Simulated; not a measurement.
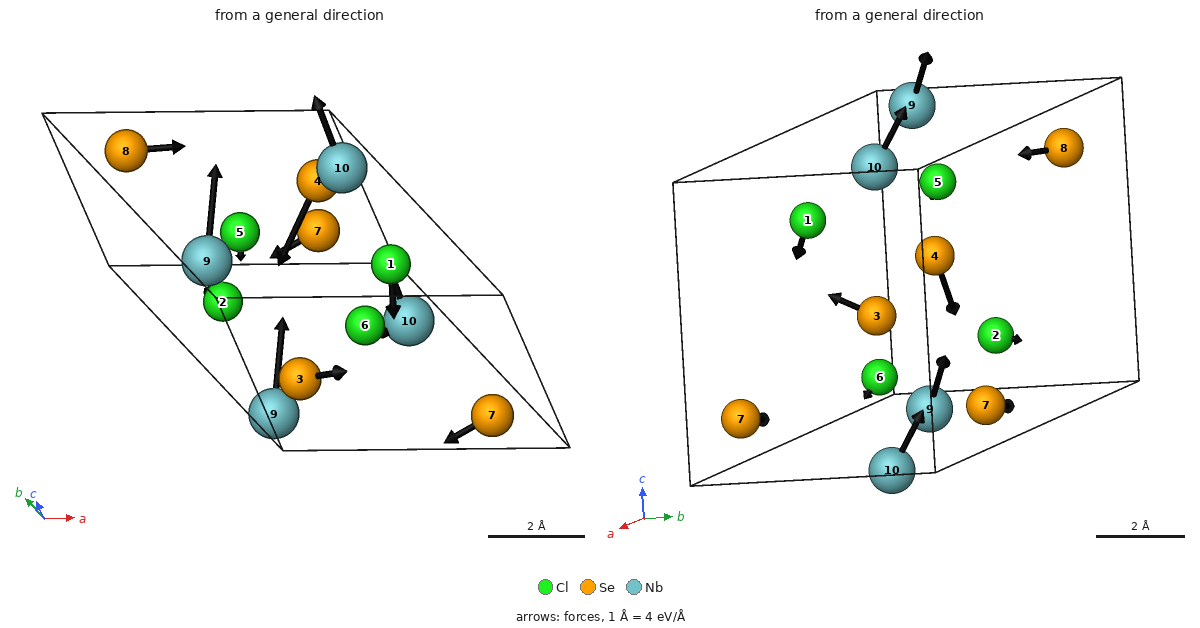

Spheres-only representation of a periodic structure, projected from two general directions. Atoms at the boundary of the cell (the run's own, in a reduced setting) (the box) are drawn once for each face, edge or corner they touch. The arrows are the computed forces on the atoms.

System: NbSe2Cl2. Theory: DFT, PAW plane waves, PBE. Numerical settings: E_cut = 420 eV, k-points about 0.33 Å⁻¹ apart, Fermi-Dirac smearing of 0.1 eV, no spin polarisation.

Q: Are the forces small enough to call this converged?

A: No. The atoms still feel forces of up to about 6.6 eV/Å, far above a usual threshold of 0.01 to 0.03 eV/Å.

The picture shows a known structure type with the cell strained and the atoms shaken on purpose; the geometry isn't optimised. It was the input of a calculation with the program.

The run behind this (10 atoms in its input) needed 23 s of wall time on 2 threads (processor not recorded). The program was a development build.
